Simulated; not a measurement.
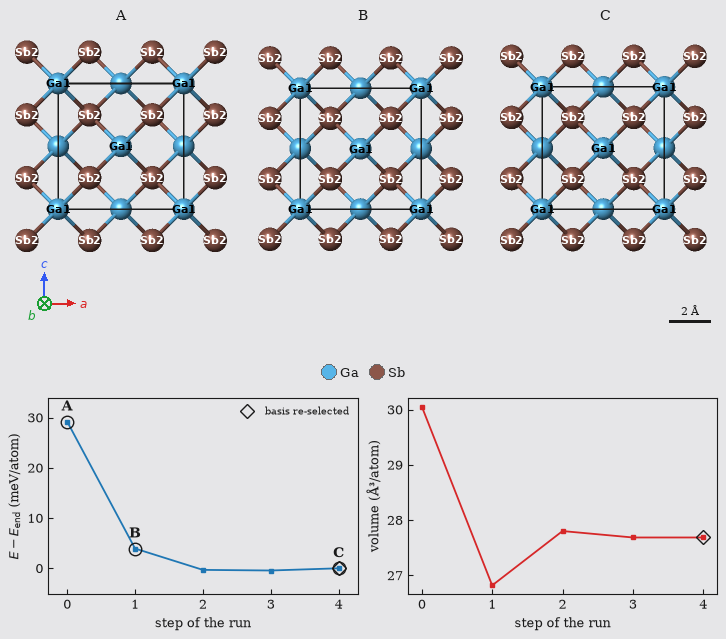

Frames of a relaxation of crystalline GaSb (built on the zincblende type), marked on the history of the run. The picture is a ball-and-stick view of the conventional cell (4 times the calculation's cell), seen along the b axis. Lengths and directions refer to the drawn axes.

Method: DFT, LDA, plane waves, PAW.

The input:
```yaml
crystal:
  lattice:
    - [0.0, 3.1090646227, 3.1090646227]
    - [3.1090646227, 0.0, 3.1090646227]
    - [3.1090646227, 3.1090646227, 0.0]
  atoms:
    - { symbol: Ga, position: [0.0, 0.0, 0.0] }
    - { symbol: Sb, position: [0.25, 0.25, 0.25] }
kpoints:
  mp_grid: { grid: [6, 6, 6] }
hamiltonian:
  xc: lda
scf:
  occupations: { method: fermi_dirac, width: 0.02 }
relax:
  f_tol: 0.005
  cell: {}
```

Launched with:
```bash
dft run input.yaml --threads 4 --pin off --max-ram 7372MiB --backend cpu --events-out ev --progress --plain --runs-dir out
```

**What happens along the run?**

The energy falls by 29.2 meV per atom in 3 accepted moves (4 points after the start). All forces vanish by symmetry, so only the cell relaxes. Pressure: −3.71 GPa at the start and −0.04 GPa at the end. The SCF was repeated once at an unchanged geometry on a basis and grid sized afresh for the cell, which shifted the energy by 0.4 meV per atom at most. No atom moves by more than 0.005 Å relative to the cell. The drawn cell changes as follows: a = b = c 6.218 → 6.050 Å (−2.7 %); the volume changes by −7.9 %. Near-neighbour distances that change, for instance: Ga1–Sb2 2.693 → 2.620 Å. The space group stays F-43m (No. 216). Cost: 2.3 s on 4 threads of Arm Neoverse V1, with other jobs on the host, peak memory 0.34 GiB. Energy changes below include the shifts from bases selected anew. From step 0 to 1: volume −10.8 %, energy −25.3 meV per atom. From step 1 to 4: volume +3.2 %, energy −3.9 meV per atom.

```
step  E − E(0), meV/atom  pressure, GPa  volume, Å³/atom                      note
   0                0.00          -3.71           30.053                          
   1              -25.27           1.82           26.819                          
   2              -29.53          -0.24           27.802                          
   3              -29.65          -0.04           27.686                          
   4              -29.21          -0.04           27.686  same geometry, new basis
```
